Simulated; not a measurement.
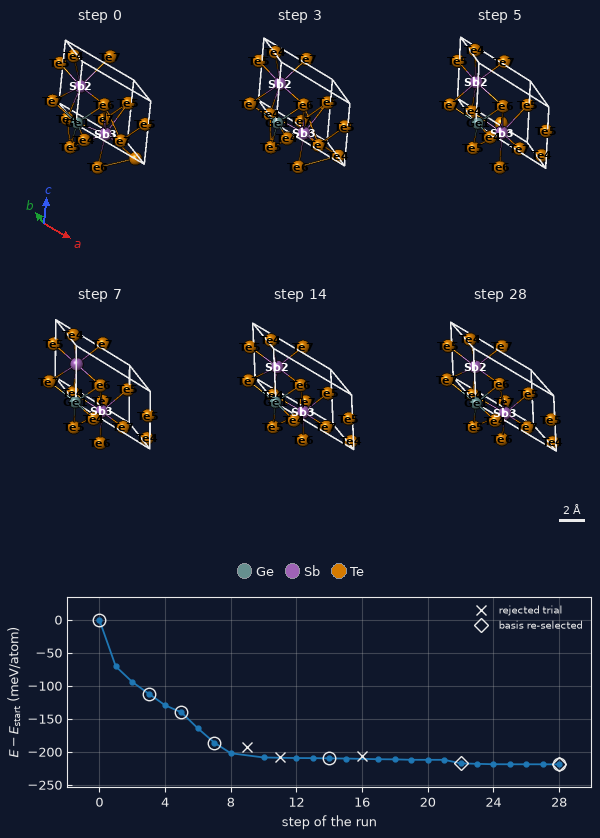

Frames of a relaxation of crystalline GeSb2Te4 (built on the CdGa2S4-82 type type), marked on the history of the run. A ball-and-stick model of the cell of the calculation, seen slightly off an axis.

Case: shaken.

Computed with an electronic-structure code, DFT, PBEsol, plane waves, PAW. (plane-wave cutoff 420 eV; k-point mesh 4 × 4 × 4; occupations fermi dirac; smearing width 0.05 eV; no spin polarisation; cell and atoms relaxed; force threshold 0.01 eV/Å; at most 120 steps)

### What happens along the run?

After 23 accepted moves (28 points after the start) the energy has fallen by 219 meV per atom. The largest force component goes from 1.2 to 0.0039 eV/Å. The pressure goes from 1.09 to −0.01 GPa. The line search rejected the trial steps at points 9, 11, 16 of the run, counted from 0. The SCF was repeated twice at an unchanged geometry on a basis and grid sized afresh for the cell, which shifted the energy by 5.3 meV per atom at most. The atom that moves furthest relative to the cell is Te7 (0.78 Å along [1 3 −2]). By element the largest moves are Te 0.78 Å, Sb 0.52 Å, Ge 0.34 Å. The drawn cell changes as follows: a 6.444 → 7.595 Å (+17.9 %), b 6.481 → 7.288 Å (+12.4 %), c 6.472 → 6.060 Å (−6.4 %), α 112.4° → 113.6°, β 112.0° → 116.0°, γ 104.0° → 108.8°; the volume changes by +6.5 %. Among the contacts that change: Sb3–Te4 3.397 → 4.898 Å, Sb3–Te7 3.587 → 4.964 Å, Te4–Te6 3.140 → 4.137 Å, Te6–Te7 3.221 → 4.183 Å. Among the angles between lasting bonds that change: Te4–Sb2–Te7 150.4° → 107.8°, Ge1–Te4–Sb3 125.7° → 163.3°, Te4–Sb3–Te7 129.4° → 164.9°. The space group stays P1 (No. 1). Cost: 5.1 min on 4 threads of Arm Neoverse V1, with other jobs on the host, peak memory 0.88 GiB. Energy changes below include the shifts from bases selected anew. From step 0 to 3: Sb2 moves most (0.47 Å), volume +0.5 %, energy −112 meV per atom. From step 3 to 5: Sb2 moves most (0.39 Å), volume +0.1 %, energy −28.5 meV per atom. From step 5 to 7: Sb and Te atoms move most (0.35 Å), volume +2.1 %, energy −45.8 meV per atom. From step 7 to 14: Sb2 moves most (0.24 Å), volume +1.8 %, energy −23.8 meV per atom. From step 14 to 28: Te6 moves most (0.18 Å), volume +1.9 %, energy −9.1 meV per atom.
